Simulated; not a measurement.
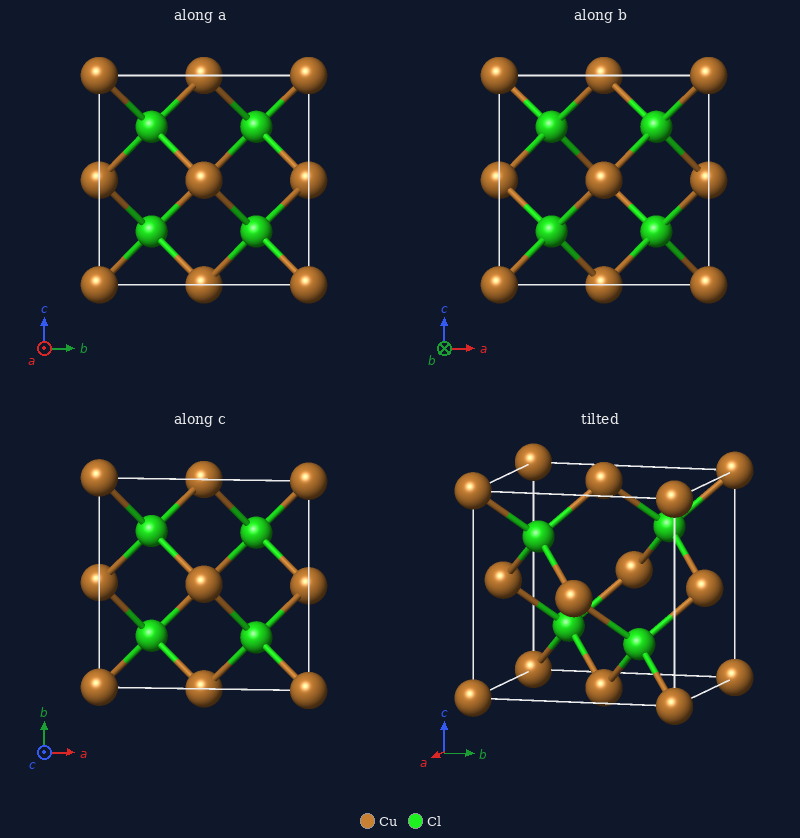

Drawn in the ball-and-stick manner and seen along the a axis, along the b axis, along the c axis and slightly off an axis. One drawn cell (a repeat of the simulation cell) is framed, with atoms on its boundary repeated.

Lattice parameters: a = 5.358 Å, b = 5.358 Å, c = 5.358 Å, α = 90.00°, β = 90.00°, γ = 90.89°. Put a along x and b in the xy plane.

**Put the structure into a POSCAR file, with free fractional coordinates to two decimals.**

```
Cu Cl
1.0
     5.358    0.000    0.000
    -0.084    5.357    0.000
     0.000    0.000    5.358
Cu Cl
4 4
Direct
  0.00 0.00 0.00
  0.50 0.50 0.00
  0.50 0.00 0.50
  0.00 0.50 0.50
  0.25 0.25 0.26
  0.75 0.75 0.26
  0.75 0.25 0.76
  0.25 0.75 0.76
```

The cell started as a structure type filled with these elements by a generator (whether the compound takes this form wasn't checked). The cell was then strained or its atoms displaced on purpose. It went into a calculation with the program.

Timing: the r2SCAN single point behind this (2 atoms in its input) needed 8.3 s (wall time) on 4 threads of Arm Neoverse N1. Command: `dft run input.yaml --threads 4 --pin off --max-ram 3686MiB --backend cpu --events-out ev --progress --plain --runs-dir out`. The host was shared, so the time is rough. The program was a development build.
